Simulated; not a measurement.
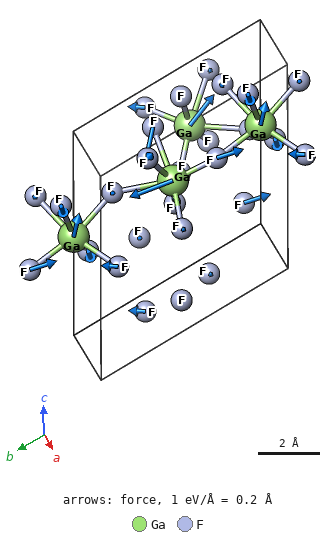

Starting geometry of solid GaF3 (a generated structure, set up in P1) (coarse preliminary run) with the computed forces as blue arrows. A ball-and-stick model of the cell of the calculation, seen from a free direction.

Theory: DFT PBE, scalar-relativistic, plane waves, PAW.

The input:
```yaml
crystal:
  lattice:
    - [-0.0167299333, -0.0353933509, 3.9413490405]
    - [7.2348791096, 0.0782817845, -0.0321782775]
    - [-3.5496455407, 6.4002155818, -0.0428658956]
  atoms:
    - { symbol: Ga, position: [-0.0183665913, 0.5192278071, -0.0178767898] }
    - { symbol: Ga, position: [0.014686164, 0.4710430282, 0.4723228137] }
    - { symbol: Ga, position: [0.0267364505, 0.0035113939, 0.4917572768] }
    - { symbol: F, position: [0.5032173166, 0.4968933614, 0.0070722686] }
    - { symbol: F, position: [0.0138143414, 0.5766175486, 0.7919774679] }
    - { symbol: F, position: [0.0005816955, 0.4215063736, 0.2059967989] }
    - { symbol: F, position: [0.0016522465, 0.2023346283, 0.7943223315] }
    - { symbol: F, position: [0.0088710759, 0.7634497974, 0.2099389332] }
    - { symbol: F, position: [0.5357583517, 0.5366057239, 0.5116274803] }
    - { symbol: F, position: [-0.0055779569, 0.2333686124, 0.4483353888] }
    - { symbol: F, position: [-0.036079769, 0.7872243575, 0.5757346666] }
    - { symbol: F, position: [0.4547066751, -0.0117826323, 0.5087913635] }
basis:
  ecutwfc: 420
kpoints:
  mp_grid: { grid: [4, 3, 3] }
hamiltonian:
  xc: pbe
scf:
  occupations: { method: gaussian, width: 0.1 }
  lower_state_search: "off"
output:
  forces: true
  stress: true
  eigenvalues: true
relax:
  adjacent_minimum: "off"
  f_tol: 0.025
  max_steps: 60
  cell: { stress_tol: 0.25 }
```

Command:
```bash
dft run input.yaml --threads 1 --pin off --max-ram 2560MiB --backend cpu --events-out ev --progress --plain --runs-dir out
```

### What follows when this structure is relaxed?

It isn't relaxed: the largest force vector, on Ga2, is 7.89 eV/Å. The final displacements follow the starting forces only in part (cosine between the two patterns 0.67). The energy falls by 241 meV per atom in 4 accepted moves (6 points after the start). The largest force component goes from 7.7 to 0.0032 eV/Å. The pressure goes from 6.17 to −0.02 GPa. The SCF was repeated twice at an unchanged geometry on a basis and grid sized afresh for the cell, which shifted the energy by 0.6 meV per atom at most. The largest move relative to the cell is that of F9, 0.28 Å along [−3 −3 −1]. Largest moves by element: F 0.28 Å, Ga 0.25 Å. The drawn cell changes as follows: a 3.942 → 3.831 Å (−2.8 %), b 7.235 → 7.364 Å (+1.8 %), c 7.319 → 7.365 Å (+0.6 %), α 118.4° → 120.0°, β 90.7° → 90.0°, γ 90.5° → 90.0°; the volume changes by −2.0 %. Some distances before and after: Ga3–F12 2.264 → 1.915 Å, Ga1–F5 1.636 → 1.915 Å, Ga3–F12 (another image) 1.698 → 1.915 Å, Ga2–F9 2.089 → 1.915 Å. Among the angles between lasting bonds that change: Ga2–F9–Ga2 155.8° → 180.0°, F9–Ga2–F9 155.8° → 180.0°, Ga1–F8–Ga3 168.9° → 148.2°. The space group (tolerance 0.01 Å) goes from P1 (No. 1) to P6/mmm (No. 191).

Run time: the PBE cell relaxation behind this (12 atoms in its input) took 3.1 min on one thread of Arm Neoverse V1, with a peak memory of 0.47 GiB. The host was shared with other jobs. The program was a development build.
